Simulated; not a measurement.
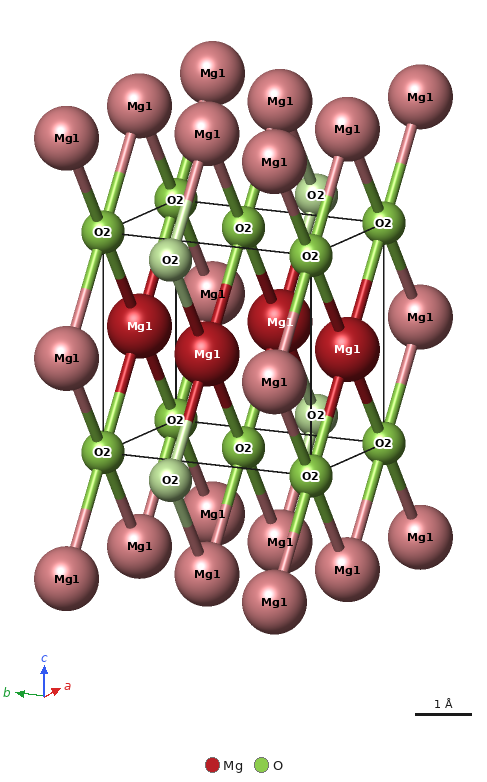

**Figure 1.** The structure (ball-and-stick view of the cell 2 times as large as that of the calculation, set on its symmetry axes, seen at an oblique angle; neighbours outside the cell are drawn fainter; atoms are numbered from 1 in the order of the input).

**MgO: a changed input and its effect**

System: MgO (2 atoms in the cell).
Method of run A: DFT PBE, scalar-relativistic, plane waves, PAW, no spin polarisation.

The structure was made by a generator, so it may or may not be a known phase. Text and figures count atoms from 1; the logs count them from 0 in places.

The input, run A:
```yaml
crystal:
  lattice:
    - [1.46597391, -2.10236703, 0.0]
    - [1.46597391, 2.10236703, 0.0]
    - [0.0, 0.0, 4.08118204]
  atoms:
    - { symbol: Mg, position: [0.5, 0.5, 0.5] }
    - { symbol: O, position: [0.0, 0.0, 0.0] }
basis:
  ecutwfc: 420
kpoints:
  mp_grid: { grid: [8, 8, 4] }
hamiltonian:
  xc: pbe
scf:
  occupations: { method: gaussian, width: 0.1 }
  lower_state_search: "off"
output:
  forces: true
  stress: true
  eigenvalues: true
```

Command:
```bash
dft run input.yaml --threads 1 --pin off --max-ram 2048MiB --backend cpu --events-out ev --progress --plain --runs-dir out
```

Hardware: 1 thread of Arm Neoverse V1, 24 GiB of memory available, shared host.

Output, shortened to warnings, some set-up lines, iterations and results (run A):
```
Basis set: ecut = 420 eV, 487 PW (Γ), exchange–correlation on 36×36×60 points (8 copies of the dense FFT grid, shifted against one another)
Symmetry: 8 space group operations
k-points: 63 of 256
Initial density: superposition of atomic densities (neutral atoms: chi_scale 0, normalization atom), corrected by the library's trained network
[...]
SCF iter   1: F=—  HF=-2488.756473 eV  |F-HF|=—  |Δ(HF+E_count)|=         —  Δρ=1.17e-2  dr2=4.98e-2  ethr=1.77e-3  ⟨swp⟩=5.2  Hψ=4360  notcnv=0
SCF iter   2: F=—  HF=-2488.753178 eV  |F-HF|=—  |Δ(HF+E_count)|=   3.29e-3  Δρ=7.63e-3  dr2=2.45e-2  ethr=3.11e-4  ⟨swp⟩=1.0  Hψ=1260  notcnv=0
SCF iter   3: F=—  HF=-2488.750183 eV  |F-HF|=—  |Δ(HF+E_count)|=   2.99e-3  Δρ=2.13e-3  dr2=1.21e-3  ethr=1.53e-4  ⟨swp⟩=1.8  Hψ=811  notcnv=0
SCF iter   4: F=—  HF=-2488.750072 eV  |F-HF|=—  |Δ(HF+E_count)|=   1.11e-4  Δρ=8.37e-4  dr2=7.97e-5  ethr=7.58e-6  ⟨swp⟩=2.5  Hψ=1223  notcnv=0
SCF iter   5: F=—  HF=-2488.749974 eV  |F-HF|=—  |Δ(HF+E_count)|=   9.79e-5  Δρ=1.93e-4  dr2=1.06e-5  ethr=4.98e-7  ⟨swp⟩=2.0  Hψ=1002  notcnv=0
SCF iter   6: F=—  HF=-2488.749972 eV  |F-HF|=—  |Δ(HF+E_count)|=   1.97e-6  Δρ=5.78e-5  dr2=1.17e-6  ethr=6.64e-8  ⟨swp⟩=2.7  Hψ=1267  notcnv=0
SCF iter   7: F=-2488.749971 eV  HF=-2488.749972 eV  |F-HF|=3.40e-8  |Δ(HF+E_count)|=   2.05e-7  Δρ=1.06e-5  dr2=3.80e-8  ethr=6.25e-10  ⟨swp⟩=3.1  Hψ=2660  notcnv=0
SCF 1 converged in 7 iterations: F = -2488.749971 eV  dr2 = 3.80e-8
SCF converged after 7 iterations
Free energy (F): -2488.749971 eV
Harris-Foulkes:  -2488.749972 eV  (|F-HF|=3.40e-8)
Internal energy: -2488.739587 eV  (E = F + TS)
E sigma→0 (E₀):  -2488.744779 eV
Entropy (-TS):   -0.010384 eV (-5.192 meV/atom)
Fermi energy:    6.907254 eV
--- Per-component energies (eV) ---
  E_band       = -350.686769
  E_kinetic    = 246.014601
  E_local      = -1758.059699  (includes V_loc(G=0)·N_el)
  E_nonlocal   = 144.041592
  E_hartree    = 604.814141
  E_xc         = -101.689538
  E_vxc        = -130.075612  (∫ρ·V_xc dr)
  E_paw        = -449.131465  (= ΣΔE_a)
  E_vpaw       = -62.235390  (= ΣTr[D̂ρ^β])
  E_aug_tail   = 0.002263  (compensation charges beyond the density's cutoff)
  E_ewald      = -1174.731482
  E_smearing   = -0.010384  (= −TS)
  E_closure    = 0.000000  (closes the sum)
  Σ components = -2488.749971   (vs F -2488.749971, Δ=0.00e0)
--- Forces (eV/Å), atoms counted from 1 ---
  atom   1  Mg    -0.00000000    -0.00000000     0.00000000
  atom   2  O     -0.00000000     0.00000000     0.00000000
  max |Σ_I F_I| component: 1.30e-29 eV/Å
--- Stress (GPa, compression-positive) ---
       24.229622      -0.000000       0.000000
       -0.000000      36.265940      -0.000000
        0.000000      -0.000000     -65.065353
  P = ⅓ Tr σ = -1.5233 GPa (-15.233 kbar)
```

The input of run B differs as follows (lines with − go, lines with + come):
```diff
-    - { symbol: O, position: [0.0, 0.0, 0.0] }
+    - { symbol: O, position: [0.0, 0.0, 0.0], spin: 1.0 }
+  populations: true
+magnetization:
+  spin_polarized: true
```

Predict how the results change.

With the same functional and potentials, run B lies 28.8 meV per atom lower. The pressure goes from −1.52 to −0.32 GPa. With spin allowed, the absolute moment of the cell comes to 0.62 μB. Exchange favours parallel spins in the open shell, so the polarised state lies below the unpolarised one. The SCF takes 15 iterations against 7. The two runs start from different initial densities, which also moves the count.

Output, shortened to warnings, some set-up lines, iterations and results (run B):
```
Basis set: ecut = 420 eV, 487 PW (Γ), exchange–correlation on 36×36×60 points (8 copies of the dense FFT grid, shifted against one another)
Symmetry: 8 space group operations
k-points: 63 of 256
Initial density: superposition of atomic densities (chi_scale 0.1, normalization cell, long waves kept (reshape's long-wave potential 0.10 eV rms))
[...]
SCF iter   1: F=—  HF=-2490.182241 eV  |F-HF|=—  |Δ(HF+E_count)|=         —  Δρ=8.35e-2 (↑8.35e-2 ↓7.84e-2)  dr2=8.82e0  dr2_m=3.01e-2  M=0.891 μB ∫|m|=0.908 μB  β_m=0.30  …
SCF iter   2: F=—  HF=-2488.949853 eV  |F-HF|=—  |Δ(HF+E_count)|=    1.23e0  Δρ=3.12e-2 (↑3.12e-2 ↓2.95e-2)  dr2=1.05e0  dr2_m=4.52e-2  M=0.832 μB ∫|m|=0.874 μB  β_m=0.30  …
SCF iter   3: F=—  HF=-2488.784526 eV  |F-HF|=—  |Δ(HF+E_count)|=   1.65e-1  Δρ=2.07e-2 (↑1.76e-2 ↓2.07e-2)  dr2=1.19e-1  dr2_m=4.07e-2  M=0.644 μB ∫|m|=0.718 μB  β_m=0.30  …
SCF iter   4: F=—  HF=-2488.780599 eV  |F-HF|=—  |Δ(HF+E_count)|=   3.93e-3  Δρ=1.36e-2 (↑1.36e-2 ↓1.07e-2)  dr2=5.52e-3  dr2_m=3.14e-2  M=0.606 μB ∫|m|=0.681 μB  β_m=0.30  …
SCF iter   5: F=—  HF=-2488.792003 eV  |F-HF|=—  |Δ(HF+E_count)|=   1.14e-2  Δρ=9.78e-3 (↑9.78e-3 ↓9.12e-3)  dr2=1.02e-3  dr2_m=2.01e-2  M=0.591 μB ∫|m|=0.667 μB  β_m=0.30  …
[... 6 lines ...]
SCF iter  12: F=—  HF=-2488.807489 eV  |F-HF|=—  |Δ(HF+E_count)|=   3.13e-5  Δρ=2.10e-4 (↑1.18e-4 ↓2.10e-4)  dr2=2.88e-5  dr2_m=1.59e-6  M=0.556 μB ∫|m|=0.620 μB  β_m=0.45  …
SCF iter  13: F=—  HF=-2488.807485 eV  |F-HF|=—  |Δ(HF+E_count)|=   3.63e-6  Δρ=5.89e-5 (↑3.60e-5 ↓5.89e-5)  dr2=1.76e-6  dr2_m=2.26e-7  M=0.556 μB ∫|m|=0.620 μB  β_m=0.70  …
SCF iter  14: F=-2488.807485 eV  HF=-2488.807485 eV  |F-HF|=1.91e-8  |Δ(HF+E_count)|=   3.16e-8  Δρ=1.20e-5 (↑5.48e-6 ↓1.20e-5)  dr2=3.18e-8  dr2_m=1.28e-8  M=0.556 μB …
SCF iter  15: F=-2488.807485 eV  HF=-2488.807485 eV  |F-HF|=4.05e-11  |Δ(HF+E_count)|=   6.29e-9  Δρ=2.09e-6 (↑1.76e-6 ↓2.09e-6)  dr2=5.84e-10  dr2_m=7.19e-10  M=0.556 μB …
SCF 1 converged in 15 iterations: F = -2488.807485 eV  dr2 = 5.84e-10
SCF converged after 15 iterations
Magnetization: 0.5556 μB (8.2778 up, 7.7222 down)
Absolute magnetization: 0.6198 μB (∫|ρ↑−ρ↓|, with the PAW one-centre terms)
Spin contamination: 0.0104 ħ² per cell (⟨S²⟩ above its minimum at these occupations)
Per-site moments (μB) at R_I (Å): [(-0.008411758116444828, 1.0364419555249391), (0.5801953884626087, 1.0364419555249391)]
Free energy (F): -2488.807485 eV
Harris-Foulkes:  -2488.807485 eV  (|F-HF|=4.05e-11)
Internal energy: -2488.801155 eV  (E = F + TS)
E sigma→0 (E₀):  -2488.804320 eV
Entropy (-TS):   -0.006330 eV (-3.165 meV/atom)
Fermi energy:    7.005709 eV
--- Per-component energies (eV) ---
  E_band       = -350.506267
  E_kinetic    = 246.196287
  E_local      = -1758.553104  (includes V_loc(G=0)·N_el)
  E_nonlocal   = 144.215047
  E_hartree    = 605.103200
  E_xc         = -101.750291
  E_vxc        = -130.153765  (∫ρ·V_xc dr)
  E_paw        = -449.283082  (= ΣΔE_a)
  E_vpaw       = -62.419521  (= ΣTr[D̂ρ^β])
  E_aug_tail   = 0.002270  (compensation charges beyond the density's cutoff)
  E_ewald      = -1174.731482
  E_smearing   = -0.006330  (= −TS)
  E_closure    = -0.000000  (closes the sum)
  Σ components = -2488.807485   (vs F -2488.807485, Δ=0.00e0)
--- Forces (eV/Å), atoms counted from 1 ---
  atom   1  Mg     0.00000000    -0.00000000     0.00000000
  atom   2  O      0.00000000     0.00000000     0.00000000
  max |Σ_I F_I| component: 1.36e-29 eV/Å
--- Stress (GPa, compression-positive) ---
       23.785767      -0.000000       0.000000
       -0.000000      37.483528      -0.000000
        0.000000      -0.000000     -62.231343
  P = ⅓ Tr σ = -0.3207 GPa (-3.207 kbar)
--- Löwdin populations: 2 sites ---
  site symbol       q [e]    m [muB]
     0     Mg      8.8642    -0.0070
     1      O      6.8958     0.5894
  spilling = 0.014998 (of n_electrons = 16.000000)
```

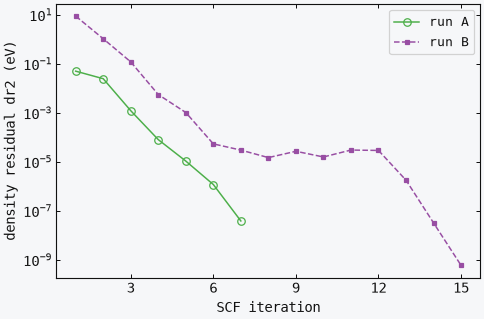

**Figure 2.** Convergence of the two runs: density residual dr2 against the SCF iteration. Run A takes 7 iterations in all, and run B takes 15.

The two runs side by side:

```tsv
quantity	run A	run B
outcome	converged	converged
free energy per atom (eV)	−1244.3750	−1244.4037
energy per atom, smearing taken to zero (eV)	−1244.3724	−1244.4022
gap on the mesh (eV)	0.00	0.00
pressure (GPa)	−1.52	−0.32
largest force (eV/Å)	0.000	0.000
SCF iterations	7	15
irreducible k-points	63	63
plane waves at Γ	487	487
net moment of the cell (μB)	–	0.56
absolute moment of the cell (μB)	–	0.62
wall time (shared host)	1.3 s	4.7 s
```
